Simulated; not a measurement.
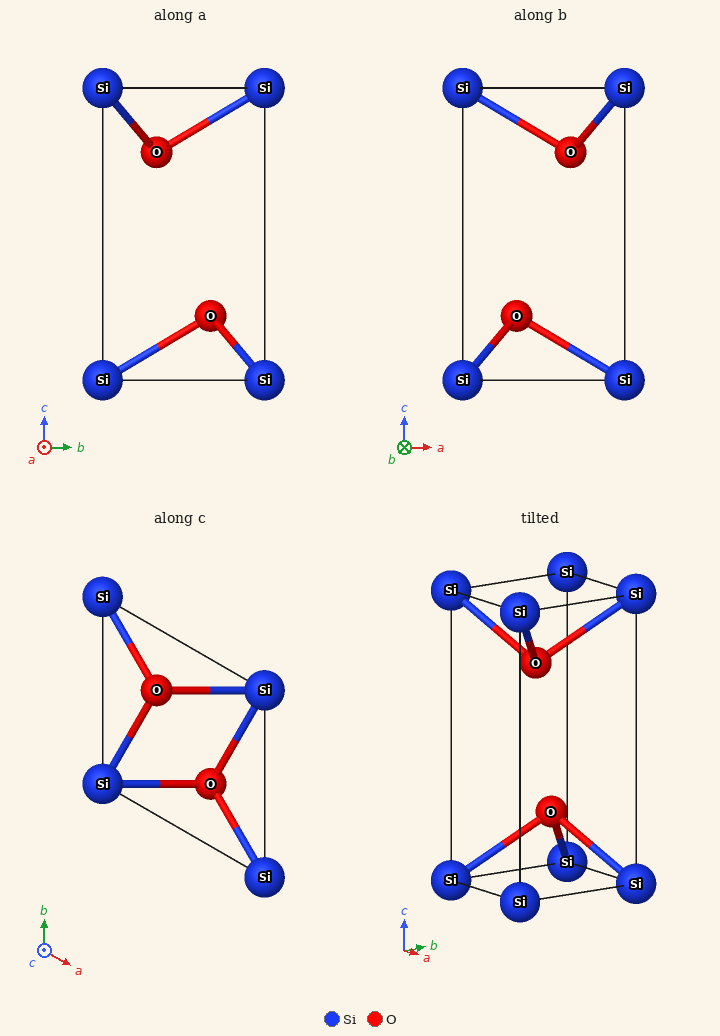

This ball-and-stick model is shown along the a axis, along the b axis, along the c axis and slightly off an axis. The wireframe shows the conventional unit cell.

Lattice parameters: a = 2.654 Å, b = 2.654 Å, c = 4.146 Å, α = 90.00°, β = 90.00°, γ = 120.00°.

Set out the cell and atoms as a table of Wyckoff sites, with free fractional coordinates to two decimals.

Space group P-3m1 (No. 164).
```tsv
atom	site	x	y	z
Si	1a	0.00	0.00	0.00
O	2d	0.3333	0.6667	0.22
```

Provenance: a structure type filled with these elements by a generator (whether the compound takes this form wasn't checked). It was relaxed at fixed volume with the program, DFT PBE+D3(BJ), scalar-relativistic, plane waves, PAW.

At this level of theory the cell isn't at rest (compressed, at 11 GPa), so its distances can differ from those at equilibrium, the more so the softer the solid.

Cost: the PBE+D3(BJ) fixed-volume relaxation behind this (3 atoms in its input) needed 6.3 s on one thread of Intel Xeon 6975P-C (Granite Rapids), with a peak memory of 0.37 GiB. The host was shared with other jobs. The program was a development build.
